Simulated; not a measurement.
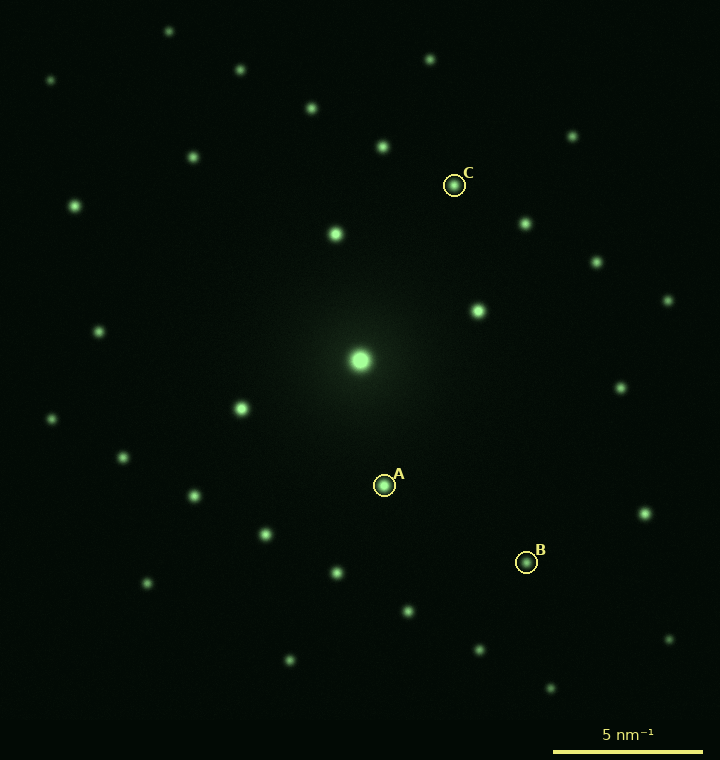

Kinematic zone-axis pattern, calculated for 200 keV electrons with B = 1 Å². The zone axis points towards the electron source and the pattern is seen from the source side.

Au, space group Pm-3n (No. 223), a = 5.20 Å. Structure: coordinates from a relaxation with DFT, PBEsol, plane waves (420 eV) with PAW, scalar-relativistic; the starting structure was generated, so it need not be a known form of this composition.

```cif
data_structure
_symmetry_space_group_name_H-M 'Pm-3n'
_symmetry_Int_Tables_number 223
_cell_length_a 5.2005
_cell_length_b 5.2005
_cell_length_c 5.2005
_cell_angle_alpha 90.000
_cell_angle_beta 90.000
_cell_angle_gamma 90.000
_cell_volume 140.64
loop_
_atom_site_label
_atom_site_type_symbol
_atom_site_symmetry_multiplicity
_atom_site_Wyckoff_symbol
_atom_site_fract_x
_atom_site_fract_y
_atom_site_fract_z
_atom_site_occupancy
Au1 Au 2 a 0.00000 0.00000 0.00000 1
Au2 Au 6 c 0.25000 0.00000 0.50000 1
```

Spot A is indexed -1 0 2 and spot B -1 -2 4.

Question: Index the other marked spot.

Answer: C = −3A + B = 2 -2 -2 (d = 1.501 Å).

Question: Which zone axis is this?

Answer: The cross product of A and B is parallel to [211]; every spot obeys hu + kv + lw = 0.

Timing: the PBEsol relaxation behind this (8 atoms in its input) took 9.3 s of wall time on 4 threads of Intel Xeon Platinum 8175M (Skylake/Cascade Lake), with a peak memory of 0.71 GiB. The command was `dft run input.yaml --threads 4 --pin off --max-ram 8192MiB --backend cpu --events-out ev --progress --plain --runs-dir out`. The host was shared with other jobs. The program was a development build.
